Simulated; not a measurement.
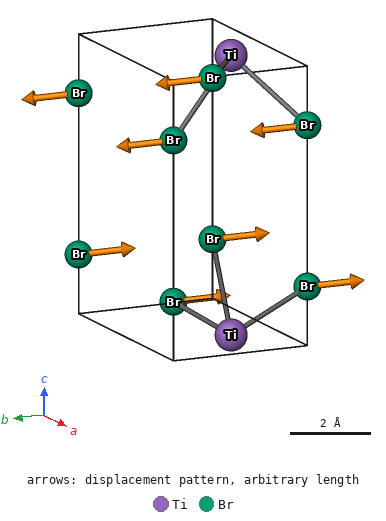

One vibrational mode of solid TiBr$_{2}$ (a generated structure) at the zone centre. The orange arrows are the displacements of the atoms (eigenvector over the root of the mass), of arbitrary overall length and sign. The picture is a ball-and-stick view of the cell of the calculation, seen from a free direction.

The calculation used an electronic-structure code, DFT PBE, scalar-relativistic, plane waves, PAW. Set-up: plane-wave cutoff 420 eV; k-point mesh 12 × 12 × 4; occupations fixed; no spin polarisation.

Frequencies are those without the non-analytic (LO–TO) term.

### What mode is this, and where does it lie in the spectrum?

This is the E″ mode (doubly degenerate; one member of the set is drawn) at 116 cm⁻¹, the lowest optical level, Raman-active by symmetry. The Ti atoms stay at rest; all motion is along b; atoms of one kind move against one another, with no net shift of their sublattice.

Limits of the set-up: layers or molecules are held without a dispersion correction, so any spacing between them is unreliable.

The PBE phonon run behind this took 5.6 min (wall time) on one thread of Arm Neoverse V2, with a peak memory of 1.2 GiB. Command: `dft run input.yaml --threads 1 --pin off --max-ram 2560MiB --backend cpu --events-out ev --progress --plain --runs-dir out`. The host was shared, and the program was a development build.
